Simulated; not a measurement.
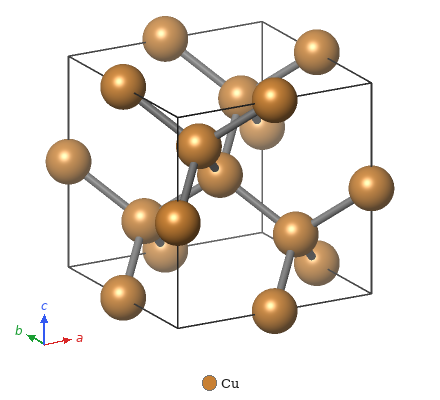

Cu (Fd-3m, No. 227): the input geometry of a calculation; the starting structure was generated, so it need not be a known form of this composition.

```cif
data_structure
_symmetry_space_group_name_H-M 'Fd-3m:1'
_symmetry_Int_Tables_number 227
_cell_length_a 5.4702
_cell_length_b 5.4702
_cell_length_c 5.4702
_cell_angle_alpha 90.000
_cell_angle_beta 90.000
_cell_angle_gamma 90.000
_cell_volume 163.68
loop_
_atom_site_label
_atom_site_type_symbol
_atom_site_symmetry_multiplicity
_atom_site_Wyckoff_symbol
_atom_site_fract_x
_atom_site_fract_y
_atom_site_fract_z
_atom_site_occupancy
Cu1 Cu 8 b 0.25000 0.25000 0.75000 1
```

What will an iDPC-like image along [111] show? Simulated as the projected potential of neutral atoms (B = 0.5 Å²) blurred by a 1.03 Å probe, the thin-sample limit of integrated differential phase contrast. A slight drift and the speckle of an amorphous layer were added.

Answer. The columns repeat on a hexagonal net with a repeat of 2.23 Å (plane group p6mm). All columns are alike (Cu). The shortest distance between visible columns is 2.23 Å in projection. Along the beam the structure repeats every 9.47 Å (by the cell; the image doesn't show it).

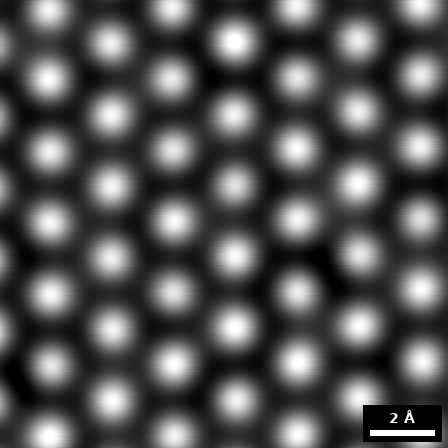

The simulated image.

The calculation behind this (2 atoms in its input) took 1.8 s on 2 threads of AMD EPYC 9R45 (Zen 5). The host was shared, so the time is rough. The program was a development build.
